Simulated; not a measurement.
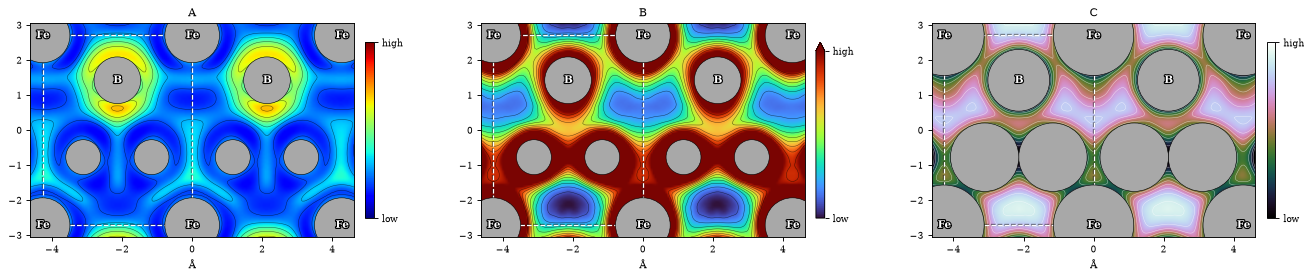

Fe$_{2}$B: 3 fields on the (011) plane of the conventional cell, with unlabelled colour scales. Grey discs cover the atomic cores.

Space group P4₂/mmc; a structure generated by program, which may or may not match a known phase; computed without spin polarisation.

These are results of an electronic-structure code, DFT PBE, scalar-relativistic, plane waves, PAW, not measurements.

### Which field does each panel show? The fields are: electron localisation function, electrostatic potential energy of an electron and valence pseudo-density.

Panel A: electron localisation function. Panel B: valence pseudo-density. Panel C: electrostatic potential energy of an electron (low next to the atoms, rising into the space between them). From the grid: Fe–B (2.49 Å): ρ is about 0.3 e/Å³ halfway; the ELF peaks at about 0.60 in the valence shell of B, 0.8 Å from its nucleus, and is about 0.30 at the midpoint.

Cost: the PBE cell relaxation behind this (6 atoms in its input) took 4.9 min of wall time on one thread of Intel Xeon at 2.5 GHz (Skylake/Cascade Lake), with a peak memory of 0.57 GiB. The host was shared, and the program was a development build.
